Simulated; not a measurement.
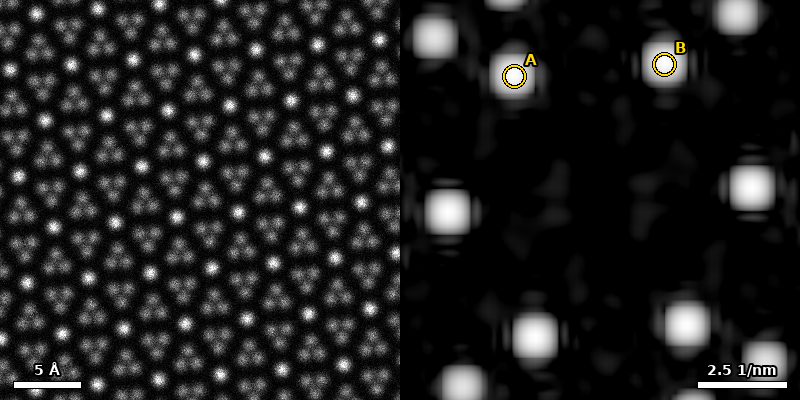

Dark-field STEM-like image of Mg (Pm-3n, No. 223) along [111]. Simulation: incoherent imaging, intensity Z^1.8 per atom, probe width 0.78 Å, thin sample. Shot noise was added. Model: coordinates from a relaxation with DFT, r2SCAN, plane waves (500 eV) with PAW, scalar-relativistic; the starting structure was generated, so it need not be a known form of this composition.

The right panel is the modulus of the image's Fourier transform on a logarithmic scale.

a = 5.693 Å, b = 5.693 Å, c = 5.693 Å, α = 90.00°, β = 90.00°, γ = 90.00°

### Index the marked spots and give their plane spacings (the zone axis points at the viewer; indices equivalent by symmetry, or all signs reversed, are as good).

A: (-1 2 -1), d = 2.32 Å; B: (1 1 -2), d = 2.32 Å. A and B enclose 60°, and every spot obeys the zone law hu + kv + lw = 0 for [111].

Run time: the r2SCAN relaxation behind this (8 atoms in its input) took 36 s of wall time on 2 threads (processor not recorded). The program was a development build.
